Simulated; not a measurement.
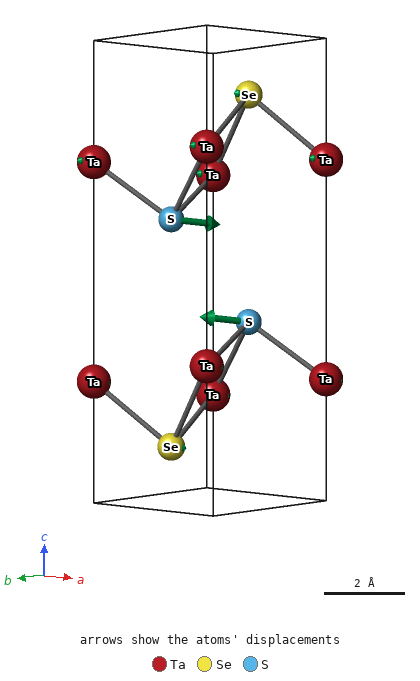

Lattice vibrations of crystalline TaSeS (a generated structure), space group P-3m1 (No. 164), at the zone centre. The optical levels lie at 29 (×2), 49, 147 (×2), 149 (×2), 243 (×2), 243 (×2), 246, 253, 354, 365 cm⁻¹. One mode is drawn. The green arrows give the relative displacements of the atoms. Style: ball-and-stick. Shown: the cell of the calculation, from a free direction.

Level of theory: DFT PBE+D3(BJ), scalar-relativistic, plane waves, PAW. Settings: plane-wave cutoff 420 eV; k-point mesh 12 × 12 × 4; occupations fermi dirac; smearing width 0.15 eV; no spin polarisation.

The frequencies depend somewhat on the k-mesh and the smearing.

Q: To which level does it belong?

A: The level at 243 cm⁻¹. This is the E_g mode (doubly degenerate; one member of the set is drawn), optical level 5 of 10, counted from below, Raman-active by symmetry. All motion is along a; atoms of one kind move against one another, with no net shift of any sublattice; the kinetic energy is shared as S 90 %, Ta 7 %, Se 3 %.

The PBE+D3(BJ) phonon run behind this took 12 min (wall time) on 4 threads of Arm Neoverse V1, with a peak memory of 3.6 GiB. Launch command: `dft run input.yaml --threads 4 --pin off --max-ram 8192MiB --backend cpu --events-out ev --progress --plain --runs-dir out`. The host was shared with other jobs. The program was a development build.
